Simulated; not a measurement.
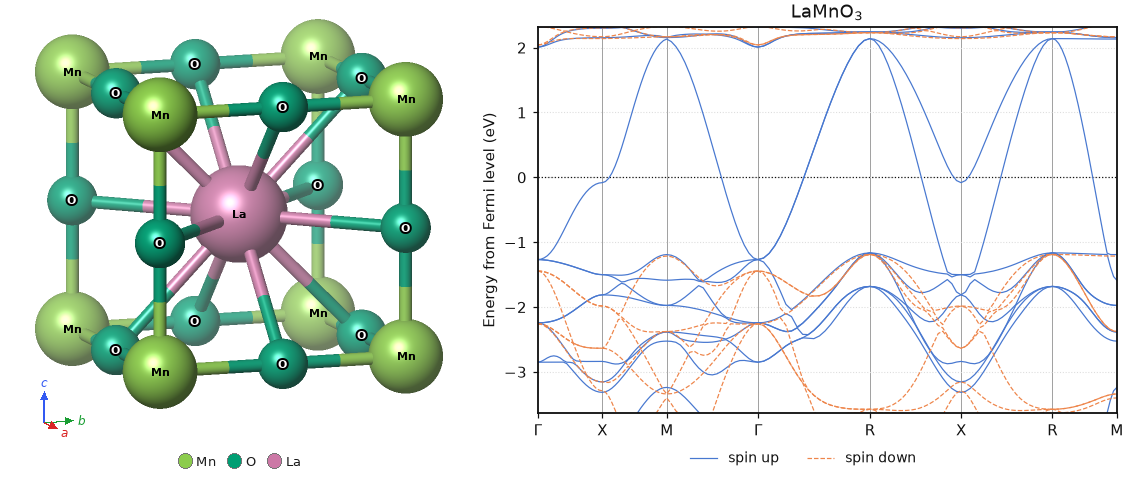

Band structure, beside the structure. Energies are counted from the Fermi level. The path runs straight from each named point to the next.

The input:

```
crystal:
  lattice:
    - [4.0588604, 0.0, 0.0]
    - [0.0, 4.0588604, 0.0]
    - [0.0, 0.0, 4.0588604]
  atoms:
    - { symbol: Mn, position: [0.0, 0.0, 0.0], spin: 4.0 }
    - { symbol: O, position: [0.5, 0.0, 0.0] }
    - { symbol: O, position: [0.0, 0.5, 0.0] }
    - { symbol: O, position: [0.0, 0.0, 0.5] }
    - { symbol: La, position: [0.5, 0.5, 0.5] }
kpoints:
  mp_grid: { grid: [6, 6, 6], shift: [0, 0, 0] }
  band_path:
    path:
      - [0.0, 0.0, 0.0]
      - [0.0, 0.5, 0.0]
      - [0.5, 0.5, 0.0]
      - [0.0, 0.0, 0.0]
      - [0.5, 0.5, 0.5]
      - [0.0, 0.5, 0.0]
      - [0.5, 0.5, 0.5]
      - [0.5, 0.5, 0.0]
    npoints: 20
magnetization:
  spin_polarized: true
scf:
  occupations: { method: fermi_dirac }
  lower_state_search: "off"
  max_iter: 200
hamiltonian:
  pseudopotentials: { kind: paw }
  xc: pbe
  hubbard:
    projectors: all-electron-ortho-atomic
    sites: [{ species: Mn, l: d, u_eff: 5.64 }]
basis:
  ecutwfc: 420
  fft_grid_basis: typed
output:
  forces: true
  stress: true
  eigenvalues: true
  bader: true
  populations: true
  elf: true
  write_potential: true
  volumetric_format: npy
  dos:
    e_range: [-12, 8]
    de: 0.05
    projected: { site_lists: { La: [La], Mn: [Mn], O: [O] } }
  write_density: true
checkpoint:
  read: saved_state
```

Launched with:
```bash
dft run input.yaml --threads 1 --pin off --max-ram 2560MiB --backend cpu --events-out ev --progress --plain --runs-dir out
```

Question: Metal or insulator? Look at both spins.

Answer: A half-metal: spin-up bands cross the Fermi level, while the spin-down bands leave a gap of 3.23 eV along the path around it. The cell's moment is 4.0 μB, a whole number as a half-metal requires.

Question: Which levels at Γ lie nearest to the Fermi level?

Answer: At Γ the nearest levels lie 1.27 eV below and 2.01 eV above the Fermi level.

The structure was built from a prototype or by substitution, so it need not be a known phase. The cell is at −10 GPa in this functional.

The run behind this (5 atoms in its input) took 45 s on one thread (processor not recorded). The program was a development build.
